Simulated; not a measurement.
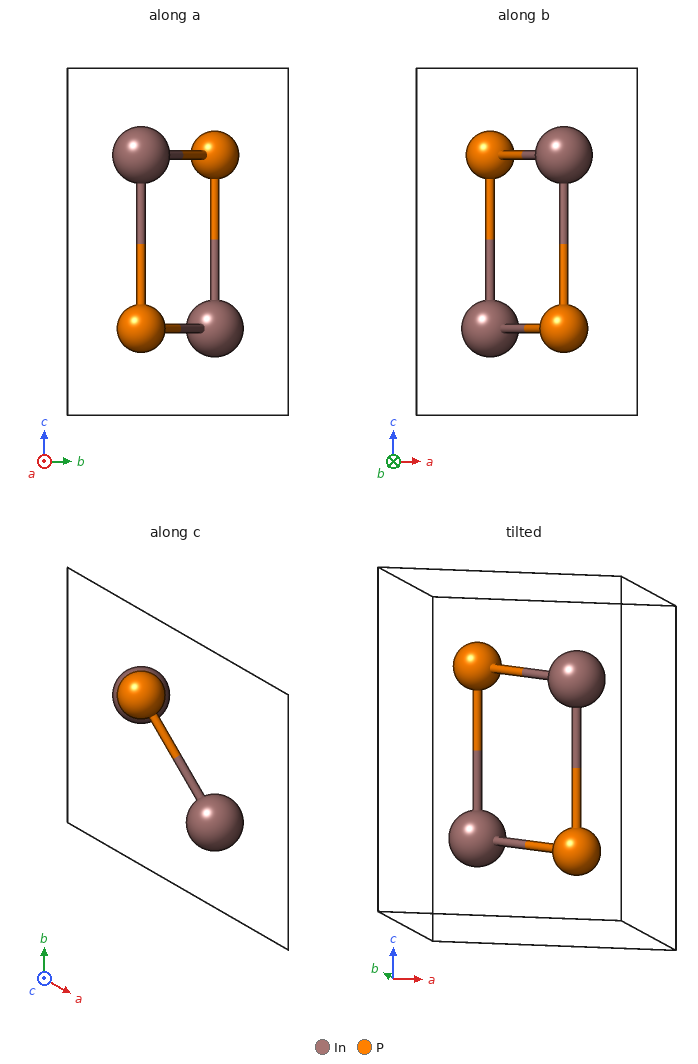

Ball-and-stick representation of a periodic structure, projected along the a axis, along the b axis, along the c axis and slightly off an axis. Thin lines show the conventional unit cell, with boundary atoms drawn in all their periodic places.

Lattice parameters: a = 4.3931 Å, b = 4.3931 Å, c = 5.9735 Å, α = 90.000°, β = 90.000°, γ = 120.000°.

**Express the structure as a CIF with its space group and independent sites.**

```cif
data_structure
_symmetry_space_group_name_H-M 'P 63/m m c'
_symmetry_Int_Tables_number 194
_cell_length_a 4.3931
_cell_length_b 4.3931
_cell_length_c 5.9735
_cell_angle_alpha 90.000
_cell_angle_beta 90.000
_cell_angle_gamma 120.000
_cell_volume 99.84
loop_
_atom_site_label
_atom_site_type_symbol
_atom_site_symmetry_multiplicity
_atom_site_Wyckoff_symbol
_atom_site_fract_x
_atom_site_fract_y
_atom_site_fract_z
_atom_site_occupancy
In1 In 2 c 0.3333 0.6667 0.2500 1
P1 P 2 d 0.6667 0.3333 0.2500 1
```

The structure comes from a structure type filled with these elements by a generator (whether the compound takes this form wasn't checked). Earlier steps of the study may have refined or changed the cell and positions. An electronic-structure calculation with the program was run on it.

Timing: the r2SCAN single point behind this (4 atoms in its input) took 18 s of wall time on 2 threads of Intel Xeon at 2.5 GHz (Skylake/Cascade Lake), with a peak memory of 0.65 GiB. Command: `dft run input.yaml --threads 2 --pin off --max-ram 2211MiB --backend cpu --events-out ev --progress --plain --runs-dir out`. The host was shared with other jobs. The program was a development build.
